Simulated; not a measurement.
A series of calculations on Al₄₈O₇₃

**1. Relaxation**

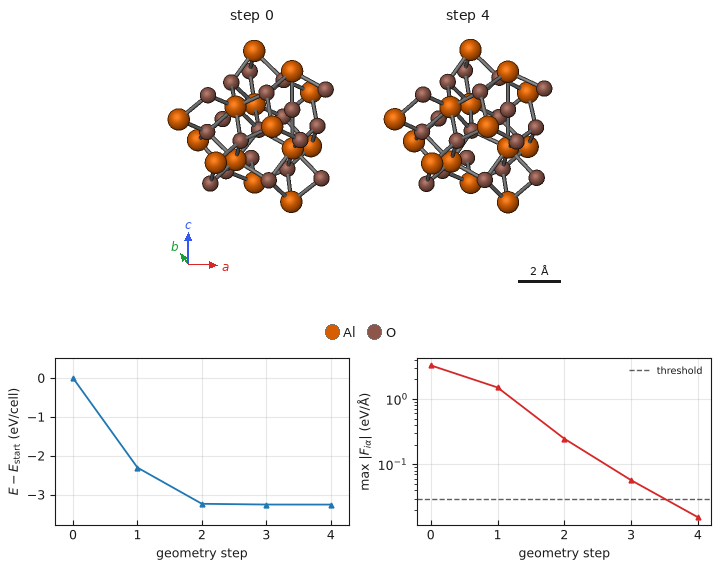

First and last geometry of a relaxation of a defect cell of composition Al48O73, with the history of the run. A ball-and-stick model of the atoms within 4.2 Å of the atom that moves most (axes of the cell of the calculation (origin shifted)), seen slightly off an axis.

These are results of an electronic-structure code, DFT, PBEsol, PAW, plane waves, not measurements. Settings: plane-wave cutoff 420 eV; k-point mesh 1 × 1 × 1; mesh shifted by (0.25, 0.25, 0.25); no spin polarisation; atoms relaxed in a fixed cell; force threshold 0.03 eV/Å; at most 80 steps.

> What do the curves and the structures tell?

It converged. An O atom moves most: 0.20 Å along [−3 1 −1]. By element the largest moves are O 0.20 Å, Al 0.09 Å. The cell doesn't change. Near-neighbour distances that change, for instance: Al–O 1.821 → 1.955 Å, Al–O 1.863 → 1.984 Å, Al–O 1.847 → 1.952 Å, Al–O 1.869 → 1.953 Å. Bond angles that change, for instance: Al–O–Al 132.2° → 141.1°, O–Al–O 90.4° → 99.1°, O–Al–O 91.2° → 99.8°. The energy falls by 3.255 eV per cell of the calculation in 4 geometry steps. Largest force component: 3.3 eV/Å at the start, 0.015 eV/Å at the end. The run took 5.5 s on 1 × NVIDIA GB200 with 8 threads of Arm Neoverse-V2, peak memory 1.9 GiB.

**2. Relaxation**

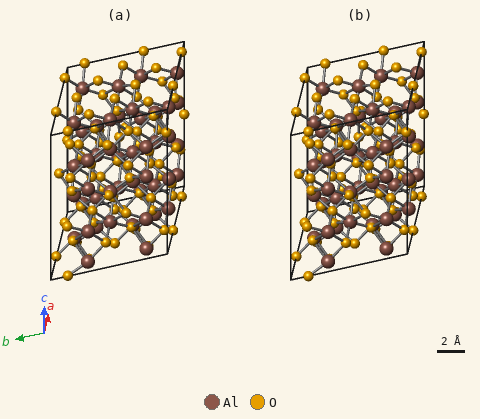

The structure of a defect cell of composition Al₄₈O₇₃ before (left) and after (right) a relaxation, at one scale.

The picture is a ball-and-stick view of the cell of the calculation (origin shifted), seen from a free direction.

All numbers below come from DFT, PBEsol, PAW, plane waves. (plane-wave cutoff 420 eV; k-point mesh 1 × 1 × 1; mesh shifted by (0.25, 0.25, 0.25); no spin polarisation; atoms relaxed in a fixed cell; force threshold 0.03 eV/Å; at most 80 steps)

**What changed between the two?**

The atom that moves furthest is an O atom (0.20 Å along [−3 1 −1]). By element the largest moves are O 0.20 Å, Al 0.09 Å. The cell doesn't change. Among the contacts that change: Al–O 1.821 → 1.954 Å, Al–O 1.863 → 1.983 Å, Al–O 1.847 → 1.952 Å, Al–O 1.888 → 1.984 Å. Among the angles between lasting bonds that change: Al–O–Al 131.3° → 141.2°, Al–O–Al 132.2° → 141.6°, Al–O–Al 132.2° → 141.2°. Over 4 geometry steps the energy falls by 3.255 eV per cell of the calculation. Largest force component: 3.3 eV/Å at the start, 0.017 eV/Å at the end. The run took 8.5 s on 1 × NVIDIA GB300 Max-Q with 8 threads of Arm Neoverse-V2, peak memory 2.1 GiB.

**3. Defect**

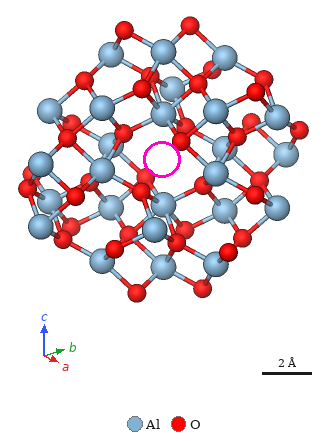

Perfect Al2O3. Style: ball-and-stick. Shown: the atoms within 6.0 Å of one point, in a slice 5.0 Å thick across the line of sight, slightly off an axis.

These are results of DFT, PBEsol, PAW, plane waves, not measurements. (plane-wave cutoff 420 eV; k-point mesh 1 × 1 × 1; mesh shifted by (0.25, 0.25, 0.25); no spin polarisation) Fermi-Dirac smearing of 0.01 eV. The axes drawn are those of the host's conventional cell.

An extra oxygen atom is put between the host's atoms (an interstitial) at the ringed place, in charge state 0. The supercell has 120 sites, and the atoms are relaxed at the host's cell.

> How do the neighbours respond?

The O atom starts at a place that has, in the undisturbed host, about 6 O at 1.93 to 2.04 Å, 2 Al at 1.93 Å around it and ends with 2 Al at 1.86 Å, 6 O at 2.15 to 2.17 Å. Of the host's atoms, an oxygen atom moves furthest from its site, by 0.19 Å. The O atom itself moves about 0.05 Å from where it was put, the exact value depending on how a shift of the host is counted.

The relaxed defect, seen from the same direction:

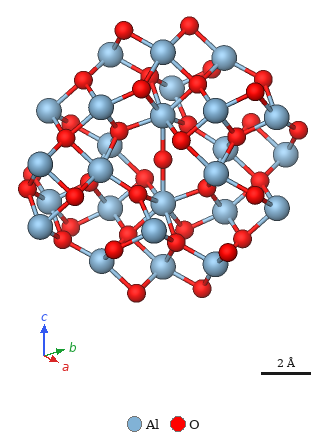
